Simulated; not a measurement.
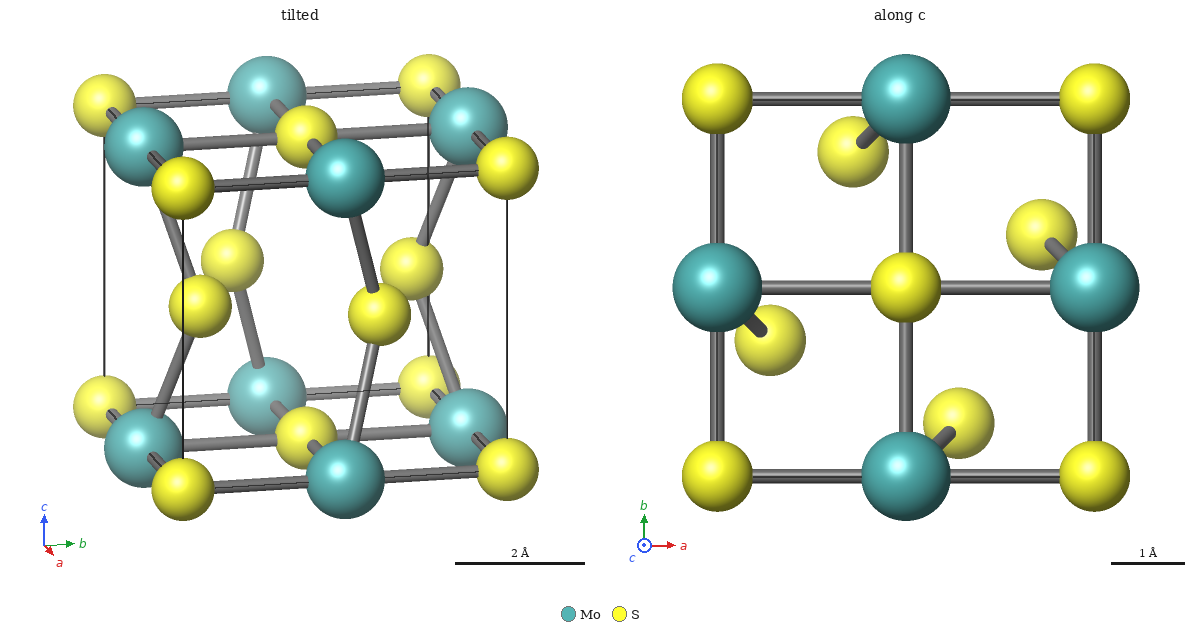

The figure gives a ball-and-stick picture of the atoms, viewed slightly off an axis and along the c axis. The outline marks the conventional unit cell. Cell: a = 5.21 Å, b = 5.21 Å, c = 4.86 Å, α = 90.00°, β = 90.00°, γ = 90.00°.

Starting structure: a structure type filled with these elements by a generator (whether the compound takes this form wasn't checked). Earlier steps of the study may have refined or changed the cell and positions. The program was used for an electronic-structure calculation on it.

Question: Give a description of the structure.

Answer: The solid is MoS3. The space group is P4/mbm (No. 127); the lattice is primitive tetragonal. In the cell are 2 Mo, 6 S, which makes 2 formula units. The coordination shell of Mo holds eight S at about 2.6 Å. S takes two kinds of site: 4h with two Mo and one S (about 2.6 Å to Mo, 2.1 Å to S); 2a with four Mo in a square planar arrangement at about 2.6 Å. The bonds build a three-dimensional framework.

The calculation used DFT PBE, scalar-relativistic, plane waves, PAW, with a cutoff energy of 420 eV, an 8×8×8 sampling of the Brillouin zone, Gaussian smearing of 0.1 eV, collinear spins.

Question: Which atoms carry magnetic moments in this run, and how do they order?

Answer: The state reached is ferromagnetic. Sizes: Mo 1.3 μB; net moment 3.2 μB in the run's cell of 8 atoms.

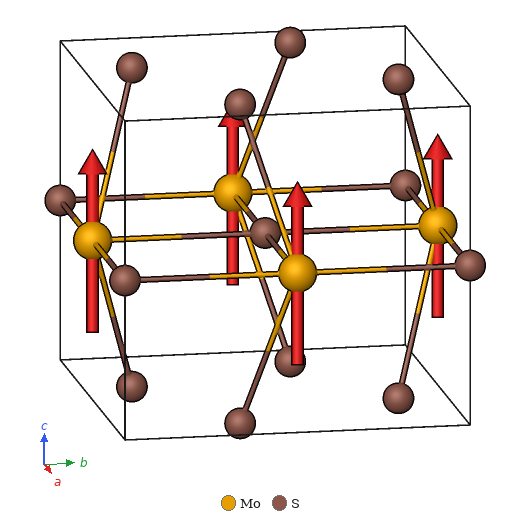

Site moments above 0.25 μB as arrows, small induced ones on non-metal atoms left out (red along the largest or up, blue against, purple across). The run's cell of 8 atoms is drawn, so axes and origin can differ from the first picture.

Question: Does it come out as a metal, or with a gap?

Answer: No gap: in this calculation bands cross the Fermi level.

Question: List the Bader charges.

Answer: Mo +1.27 e; S -0.75 to -0.26 e.

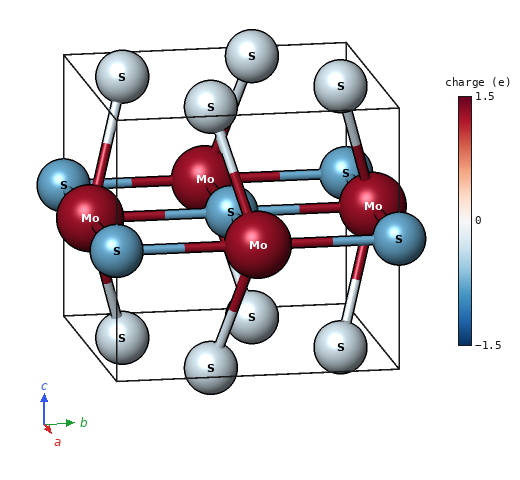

The atoms coloured by those charges. The run's cell of 8 atoms is drawn, so axes and origin can differ from the first picture.

Question: Are forces and stress small enough to call this relaxed?

Answer: Yes. All forces vanish to within 0.01 eV/Å. The pressure is 0.0 GPa, close to zero.
